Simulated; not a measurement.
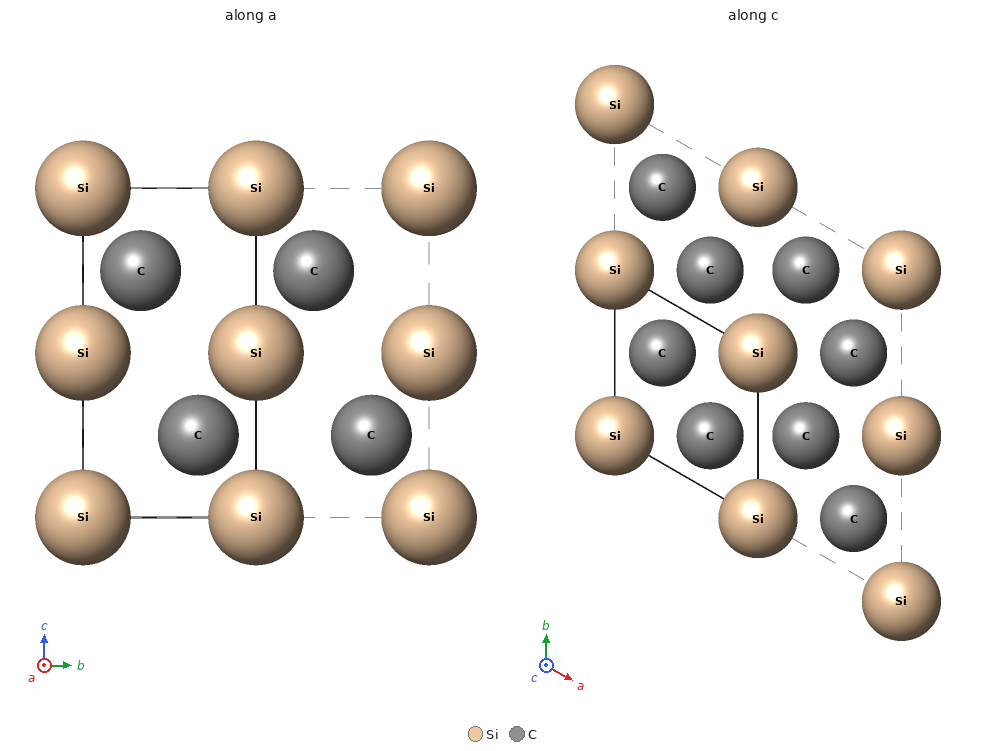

A spheres-only rendering, viewed along the a axis and along the c axis. The conventional unit cell (solid box) is repeated to 2×2×1 cells.

SiC, space group P6_3/mmc (No. 194), a = 2.85 Å, b = 2.85 Å, c = 4.70 Å, α = 90.00°, β = 90.00°, γ = 120.00°.

Computational set-up: DFT, r2SCAN+rVV10, plane waves, PAW, a kinetic-energy cutoff of 500 eV, a 12×12×6 k-point grid, Fermi-Dirac smearing of 0.03 eV, no spin polarisation.

Question: Is the electronic structure metallic or gapped?

Answer: No gap: in this calculation bands cross the Fermi level.

Question: Which way would the volume go on relaxing?

Answer: The computed pressure is 0.0 GPa, close to zero.

The initial geometry was a structure type filled with these elements by a generator (whether the compound takes this form wasn't checked). Earlier steps of the study may have refined or changed the cell and positions. The program was used for an electronic-structure calculation on it.

Cost: the r2SCAN+rVV10 single point behind this (4 atoms in its input) took 2.9 s of wall time on 2 threads of AMD EPYC 7R13 (Zen 3), with a peak memory of 0.66 GiB. The host was shared with other jobs. The program was a development build.
